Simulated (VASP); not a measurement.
AlN

Input

```
SYSTEM = AlN
ALGO     = Normal         ! electronic algorithm
EDIFF    = 1E-6           ! SCF threshold, eV
ENCUT    = 520            ! plane-wave cutoff, eV
GGA      = PE             ! functional
ISIF     = 2              ! what is computed and relaxed
ISMEAR   = 0              ! smearing method
KPAR     = 8            
LASPH    = .True.         ! aspherical terms in the spheres
LCHARG   = .True.         ! write CHGCAR
LREAL    = .False.        ! projectors in reciprocal space
LVHAR    = .True.       
LWAVE    = .False.        ! write WAVECAR
NELM     = 100            ! most SCF steps
PREC     = Accurate       ! precision mode
SIGMA    = 0.02           ! smearing width, eV
```

Command:

```sh
cat potpaw_PBE.64/Al/POTCAR potpaw_PBE.64/N/POTCAR > POTCAR
mpirun -np 8 vasp_std > vasp.out
```

Below, planes, directions and counts refer to the conventional cell (a = 3.09 Å, b = 5.45 Å, c = 5.00 Å, α = 90.00°, β = 90.00°, γ = 90.00°).

Space group Cmc2₁; a generated structure, not necessarily the stable one; computed pressure about 2 GPa in this cell.

Computed with VASP 6.6.1, Kohn-Sham DFT of a periodic cell, PBE, VASP PAW PBE potentials, recommended.

Question: What will maps of the valence pseudo-density show?

Answer: Al–N (1.91 Å): the density is about 0.66 e/Å³ at the midpoint.

Question: Does the calculation give a band gap?

Answer: It is gapped, with a Kohn–Sham gap of 4.2 eV on the k-point mesh (the band edges may lie off the mesh, which would make the gap smaller).

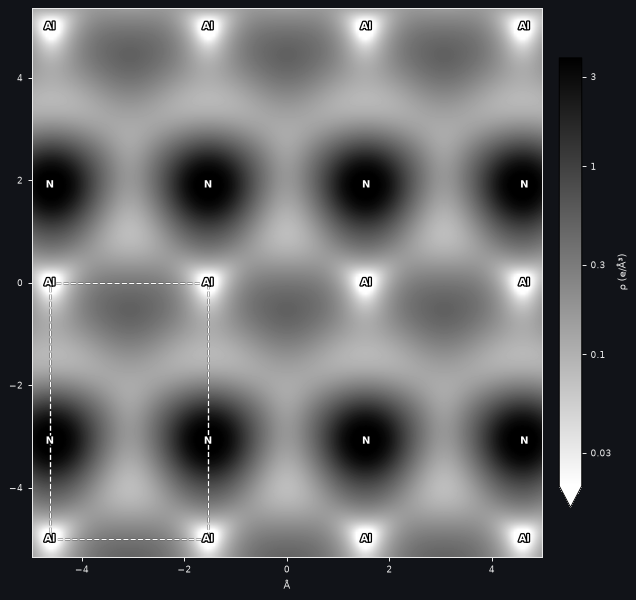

Computed valence pseudo-density on the (010) plane of the conventional cell. Atoms just off the plane (Al, 0.9 Å away and N, 0.9 Å away) can leave unmarked features too.

In a PAW calculation such maps are meaningful between the atoms, not at the nuclei.

Run time: the VASP run behind this (8 atoms in its input) took 16 s on 8 MPI ranks of Intel Xeon Platinum 8488C (Sapphire Rapids). The host was shared with other jobs, which can slow a run.
